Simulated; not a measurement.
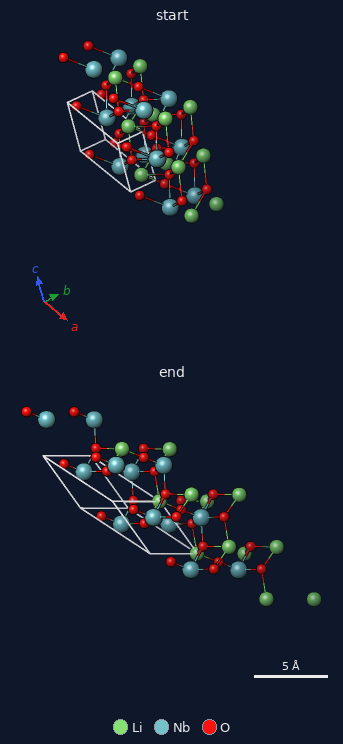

The structure of crystalline LiNbO₃ (a generated structure, set up in I4mm) (coarse preliminary run) before (top) and after (bottom) a relaxation, at one scale.

A ball-and-stick model of the cell of the calculation, repeated 2 × 2 × 2 with one cell outlined, seen slightly off an axis.

Theory: DFT PBE, scalar-relativistic, plane waves, PAW.

The input:
```yaml
crystal:
  lattice:
    - [-2.20011168, 2.20011168, 3.27115327]
    - [2.20011168, -2.20011168, 3.27115327]
    - [2.20011168, 2.20011168, -3.27115327]
  atoms:
    - { symbol: Li, position: [0.81250801, 0.81250801, 0.0] }
    - { symbol: Nb, position: [0.52665404, 0.52665404, 0.0] }
    - { symbol: O, position: [0.1209596, 0.1209596, 0.0] }
    - { symbol: O, position: [0.93774447, 0.43774447, 0.5] }
    - { symbol: O, position: [0.43774447, 0.93774447, 0.5] }
basis:
  ecutwfc: 420
kpoints:
  mp_grid: { grid: [6, 6, 6] }
hamiltonian:
  xc: pbe
scf:
  occupations: { method: gaussian, width: 0.1 }
  lower_state_search: "off"
output:
  forces: true
  stress: true
  eigenvalues: true
  populations: true
magnetization:
  spin_polarized: true
relax:
  adjacent_minimum: "off"
  f_tol: 0.04
  max_steps: 70
  cell: { stress_tol: 0.4 }
```

Run as
```bash
dft run input.yaml --threads 1 --pin off --max-ram 2560MiB --backend cpu --events-out ev --progress --plain --runs-dir out
```

Q: What changed between the two?

A: The atom that moves furthest relative to the cell is Li1 (1.84 Å along [1 1 0]). Largest moves by element: Li 1.84 Å, Nb 1.81 Å, O 0.59 Å. The drawn cell changes as follows: a = b = c 4.515 → 5.779 Å (+28.0 %), α 121.7° → 141.5°, β 121.7° → 141.5°, γ 87.1° → 55.6°; the volume changes by +17.3 %. Among the contacts that change: Li1–Nb2 1.870 → 6.579 Å, Nb2–O3 2.654 → 1.749 Å, Nb2–O4 2.276 → 1.997 Å, Li1–O4 2.348 → 2.097 Å. Among the angles between lasting bonds that change: O3–Li1–O4 69.6° → 114.6°, O3–Nb2–O4 75.2° → 107.3°, Li1–O4–Li1 139.1° → 130.8°. The space group stays I4mm (No. 107). The energy falls by 2465 meV per atom in 22 accepted moves (27 points after the start). Largest force component: 11 eV/Å at the start, 0.0061 eV/Å at the end. The pressure goes from −19.51 to 0.06 GPa. The line search rejected the trial step at point 10 of the run, counted from 0. At 4 points the geometry stayed and the basis and grid were re-selected for the new cell (energy shift of 68.0 meV per atom at most each time). The run may lie on a higher electronic state than the lowest, so the end point isn't shown to be the ground-state structure.

Time and hardware: the PBE cell relaxation behind this (5 atoms in its input) needed 5.8 min on one thread of Arm Neoverse V2, with a peak memory of 0.52 GiB. The host was shared, and the program was a development build.
